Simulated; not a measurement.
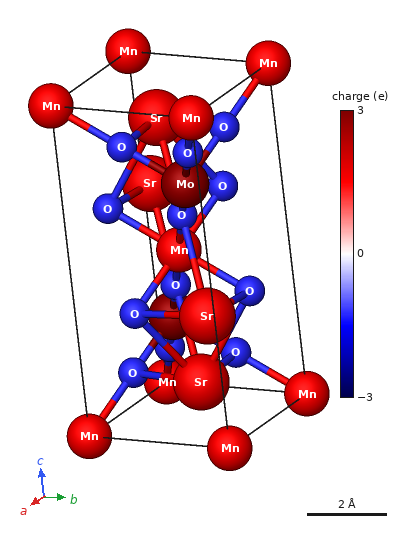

Drawn in the ball-and-stick manner and seen slightly off an axis. The cell (the run's own, in a reduced setting) is drawn as a box. The atoms of this Sr2MnMoO6 cell are coloured by their Bader charge.

Setup: unnamed code, DFT, PAW plane waves, PBE+U; plane waves up to 420 eV, k-points about 0.32 Å⁻¹ apart, Fermi-Dirac smearing of 0.011 eV, U_eff = 4.33 eV on Mn d, collinear spins. The state is ferromagnetic.

### Interpret the colouring.

Most positive: Mo; most negative: O. Charges: about Sr +1.6 e; Mn +1.5 e; Mo +2.8 e; O -1.3 e. The transfer is large, as in an ionic solid.

About the cell: it is a generated cell, made by putting these elements into a known structure type (the compound may or may not exist in this form), and it is unrelaxed. An electronic-structure calculation with the program was run on it.

Timing: the run behind this (20 atoms in its input) took 64 s on 4 threads (processor not recorded). The program was a development build.
